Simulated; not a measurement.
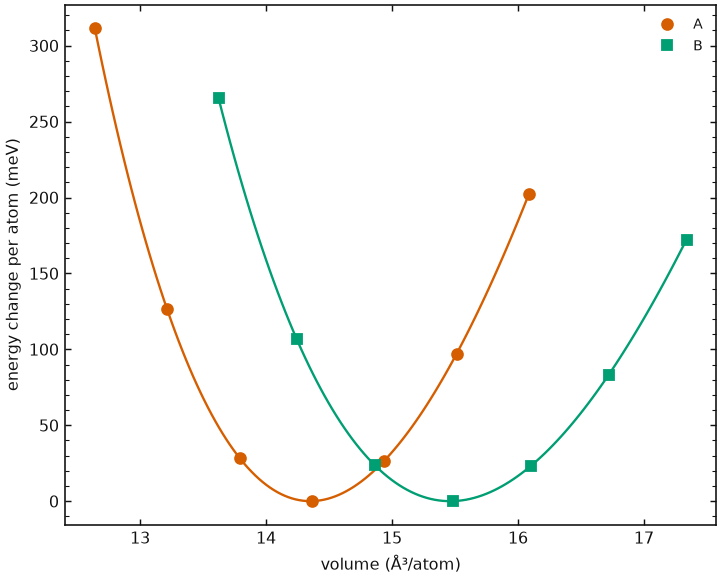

The figure compares two calculations of the energy against volume, each curve from its own zero. The first is for Os, space group Im-3m (No. 229).

The cell holds 1 atom.

Calculation: plane-wave DFT, scalar-relativistic PAW made under PBE with cores redone for the functional, no dispersion; the given relaxed cell is scaled uniformly, energy at zero smearing counts from the unscaled cell, pressure at the given Fermi-Dirac smearing is positive in compression. Level: PBEsol, no spin polarisation.

wave cutoff 420 eV; smearing width 0.1 eV; k mesh 16×16×16.

In the second, the level changes from PBEsol to BLYP, each curve being scaled from that level's own relaxed cell.

### Which of A and B is the second calculation, and what did the change do?

B. The equilibrium volume rises from 14.35 to 15.46 Å³/atom (+7.7 %) and the bulk modulus falls from 384 to 303 GPa (−21 %).

V0 and the bulk modulus come from third-order Birch–Murnaghan fits.

Wall-clock times: BLYP equation of state (7 runs), 0.77 to 1.1 s each on 2 threads (processor not recorded); PBEsol equation of state (7 runs), 0.86 to 1.2 s each on 2 threads of Arm Neoverse V1. Each time covers all that its run computed. Some hosts were shared with other jobs. The program was a development build.
